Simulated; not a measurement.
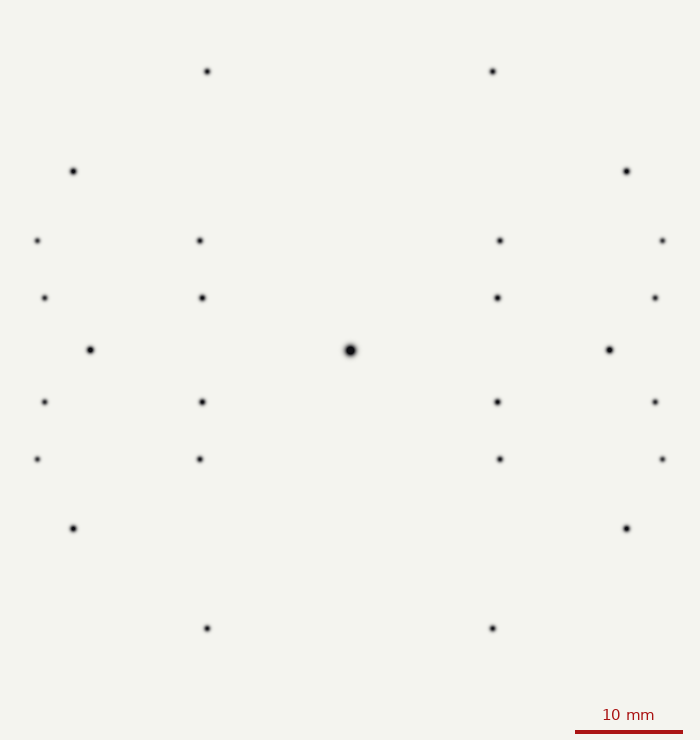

Simulated X-ray rotation photograph: Cu Kα radiation (λ = 1.5418 Å), cylindrical film of radius 28.65 mm unrolled, rotation axis vertical and normal to the beam, kinematic intensities without Lorentz or polarisation factors, the film spanning ±63° about the beam; spots down to d = 1.52 Å.

Measure the layer lines and find the identity period along the axis.

The first layer line lies 4.9 mm from the equator, so tan ν = 0.171, sin ν = 0.169 and the period is λ/sin ν = 9.13 Å. Further lines follow at 10.3, 16.8, 26.2 mm.

The crystal is GdN, space group F-43m (No. 216), a = 5.27 Å. Structure: coordinates from a relaxation with the program, DFT PBEsol, scalar-relativistic, plane waves, PAW; the starting structure was generated, so it need not be a known form of this composition.

About which axis was it rotated?

About [111] (or an equivalent direction), whose length in the conventional cell is 9.133 Å.

Timing: the PBEsol elastic-constant run behind this (2 atoms in its input) took 91 s of wall time on 4 threads (processor not recorded). The program was a development build.
